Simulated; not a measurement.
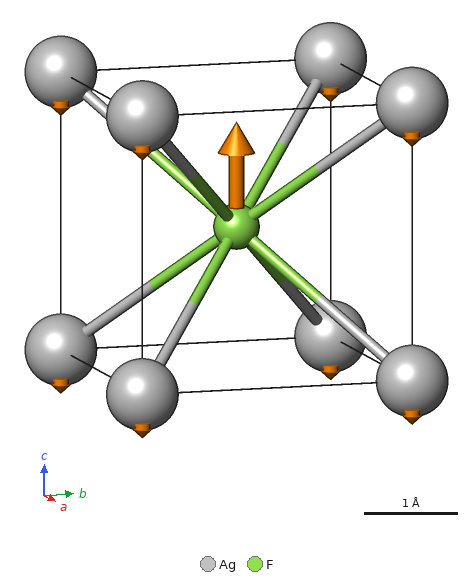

One vibrational mode of a crystal of AgF (a generated structure) at the zone centre. The orange arrows give the relative displacements of the atoms. A ball-and-stick model of the cell of the calculation, seen slightly off an axis.

Level of theory: DFT PBE, scalar-relativistic, plane waves, PAW.

Input file:
```yaml
crystal:
  lattice:
    - [3.0346379564, 0.0, 0.0]
    - [0.0, 3.0346379564, 0.0]
    - [0.0, 0.0, 3.0346379564]
  atoms:
    - { symbol: Ag, position: [0.0, 0.0, 0.0] }
    - { symbol: F, position: [0.5, 0.5, 0.5] }
basis:
  ecutwfc: 420
kpoints:
  mp_grid: { grid: [20, 20, 20] }
hamiltonian:
  xc: pbe
scf:
  occupations: { method: fermi_dirac, width: 0.15 }
output:
  eigenvalues: true
phonons:
  method: dfpt
  eigenvectors: true
```

Launched with:
```bash
dft run input.yaml --threads 1 --pin off --max-ram 3072MiB --backend cpu --events-out ev --progress --plain --runs-dir out
```

The frequencies depend somewhat on the k-mesh and the smearing.

Question: Give the symmetry, activity and frequency of this mode.

Answer: This is the T₁u mode (triply degenerate; one member of the set is drawn) at 122 cm⁻¹, the only optical level, infrared-active by symmetry. The F sublattice moves against the Ag sublattice, along c; the kinetic energy is shared as F 85 %, Ag 15 %. In this calculation the crystal has no gap, so free carriers would screen its infrared response.

The PBE phonon run behind this took 48 s of wall time on one thread of Intel Xeon 6975P-C (Granite Rapids), with a peak memory of 1.1 GiB. The host was shared, so the time is rough. The program was a development build.
